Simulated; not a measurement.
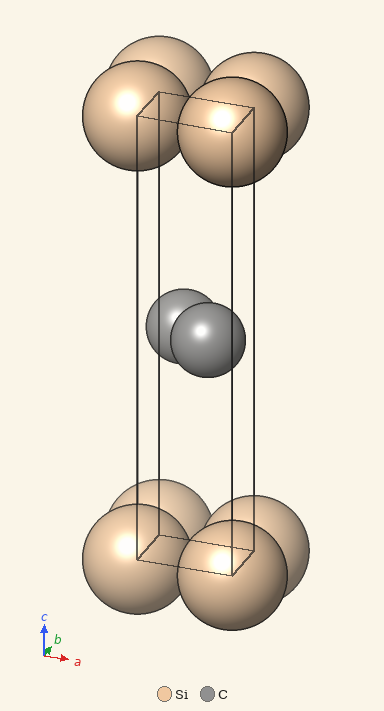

An orthographic space-filling view of the structure, slightly off an axis. Thin lines show the conventional unit cell, with boundary atoms drawn in all their periodic places. Cell: a = 2.47 Å, b = 2.47 Å, c = 9.02 Å, α = 90.00°, β = 90.00°, γ = 120.00°.

The cell started as a structure type filled with these elements by a generator (whether the compound takes this form wasn't checked). Earlier steps of the study, as a rule a relaxation of our own, may have changed the cell and positions, so they can lie some per cent off the listed ones. A calculation with the program used it as input.

Describe the crystal.

Chemical formula SiC$_{2}$. Space group P6/mmm (No. 191), lattice primitive hexagonal. Among the common structure types it is AlB₂ type. With Z = 1, the cell contains 1 Si, 2 C. Each Si atom is coordinated by six Si at about 2.5 Å. C is linked to three C in a trigonal planar arrangement at about 1.4 Å.

The calculation: unnamed code, DFT PBE, scalar-relativistic, plane waves, PAW, with 420 eV cutoff, a 24×24×6 k-point grid, Gaussian smearing of 0.1 eV, no spin polarisation.

Is it conducting or gapped at this level?

No gap: in this calculation bands cross the Fermi level.

What does a Bader analysis give?

Si 0.00 e; C 0.00 e.

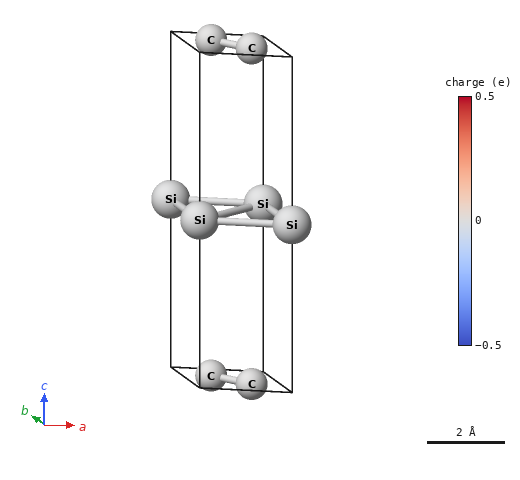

The atoms coloured by those charges. The run's cell of 3 atoms is drawn, so axes and origin can differ from the first picture.

Does the calculation find this structure at rest?

Yes. All forces vanish to within 0.01 eV/Å. The pressure is 0.0 GPa, close to zero.

Run time: the PBE single point behind this (3 atoms in its input) took 73 s (wall time) on one thread of Intel Xeon at 2.5 GHz (Skylake/Cascade Lake), with a peak memory of 0.46 GiB. Command: `dft run input.yaml --threads 1 --pin off --max-ram 2560MiB --backend cpu --events-out ev --progress --plain --runs-dir out`. The host was shared with other jobs. The program was a development build.
